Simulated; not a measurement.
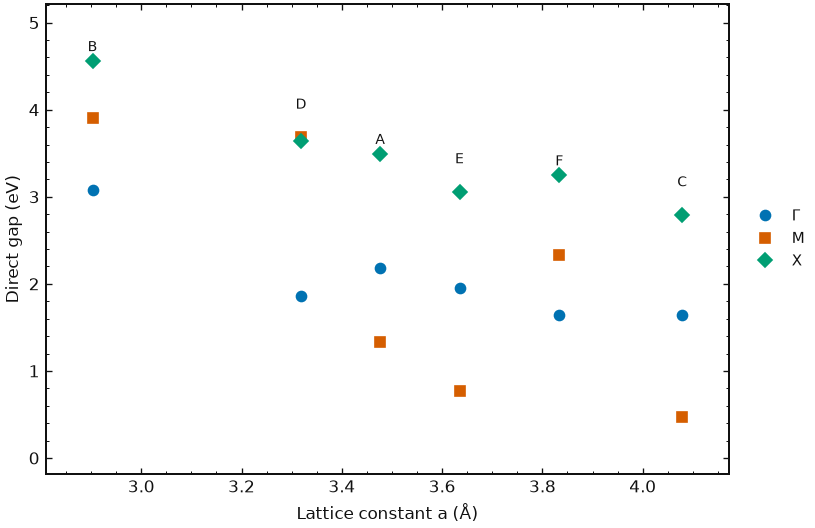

Direct gap at each named k point, for six CsCl-type crystals against the lattice constant, each in a cell relaxed with r2SCAN. All by the program with PBE, without spin-orbit coupling, no moments; potentials: built-in PAW set.

Which letter is which compound? They are CaO, BaO, BaS, SrTe, CaS and CaSe.

Answer. A is CaS; B is CaO; C is SrTe; D is BaO; E is CaSe; F is BaS.

Does the value at Γ follow the lattice constant?

Answer. Loosely: it tends to fall by about 1.1 eV per Å (correlation −0.88). More than one element changes from compound to compound, so size isn't the only cause. The lowest value is 1.64 eV (BaS) and the highest 3.08 eV (CaO).

| compound | a (Å) | k mesh | Γ (eV) | M (eV) | X (eV) | smallest gap found (eV) |
| --- | --- | --- | --- | --- | --- | --- |
| CaO | 2.903 | 8×8×8 | 3.08 | 3.90 | 4.56 | 2.77 |
| BaO | 3.319 | 8×8×8 | 1.86 | 3.69 | 3.64 | 1.86 |
| CaS | 3.477 | 8×8×8 | 2.18 | 1.34 | 3.49 | 1.34 |
| CaSe | 3.635 | 8×8×8 | 1.96 | 0.77 | 3.06 | 0.77 |
| BaS | 3.834 | 6×6×6 | 1.64 | 2.33 | 3.25 | 1.56 |
| SrTe | 4.079 | 6×6×6 | 1.64 | 0.47 | 2.79 | 0.47 |

LDA, GGA and most meta-GGA functionals understate gaps. Spin-orbit coupling is left out, which matters for Ba, Te and Se. The usual form of CaO is rocksalt. The usual form of BaO is rocksalt. The usual form of CaS is rocksalt. The usual form of CaSe is rocksalt. The usual form of BaS is rocksalt. The usual form of SrTe is rocksalt. In CaO and BaS the smallest gap is indirect or lies off these points.

Cost: 6 timed runs behind this (PBE band structure; inputs of 2 atoms) took 0.84 to 4.6 s of wall time each (median 1.7 s), on 2 threads of various AMD EPYC and Arm Neoverse processors (where recorded). Launch command: `dft run input.yaml --threads 2 --pin off --max-ram 2211MiB --backend cpu --events-out ev --progress --plain --runs-dir out`. Some hosts were shared, so the times are rough. The program was a development build.
